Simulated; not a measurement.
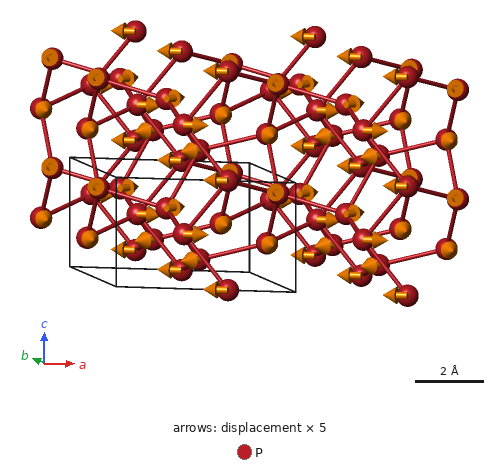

A relaxation of solid P (a generated structure, set up in P6_122) (coarse preliminary run). The starting structure is drawn; orange arrows show the displacements (the part carried along by the change of the cell is left out), magnified 5 times.

Style: ball-and-stick. Shown: the cell of the calculation, repeated 2 × 2 × 2 with one cell outlined, slightly off an axis.

Level of theory: DFT PBE, scalar-relativistic, plane waves, PAW. (plane-wave cutoff 420 eV; k-point mesh 6 × 6 × 6; occupations gaussian; smearing width 0.1 eV; no spin polarisation; cell and atoms relaxed; force threshold 0.04 eV/Å; at most 70 steps)

Question: What happened in the run?

Answer: The largest moves relative to the cell, 0.15 Å, are those of P atoms. The drawn cell changes as follows: a = b 5.533 → 7.203 Å (+30.2 %), c 3.263 → 3.194 Å (−2.1 %); the volume changes by +65.9 %. Among the contacts that change: P–P 2.158 → 2.922 Å, P–P 2.122 → 2.162 Å. Near contacts open: P–P (2.16 → 2.92 Å). Among the angles between lasting bonds that change: P–P–P 100.5° → 95.2°. The space group stays P6_122 (No. 178). After 11 accepted moves (14 points after the start) the energy has fallen by 573 meV per atom. The largest force component goes from 1.2 to 0.033 eV/Å. Pressure: 27.23 GPa at the start and 0.18 GPa at the end. The line search rejected the trial step at point 7 of the run, counted from 0. At 2 points the geometry stayed and the basis and grid were re-selected for the new cell (energy shift of 48.3 meV per atom at most each time).

The PBE cell relaxation behind this (6 atoms in its input) needed 2 min (wall time) on one thread of Arm Neoverse V1, with a peak memory of 0.37 GiB. Command: `dft run input.yaml --threads 1 --pin off --max-ram 2560MiB --backend cpu --events-out ev --progress --plain --runs-dir out`. The host was shared with other jobs. The program was a development build.
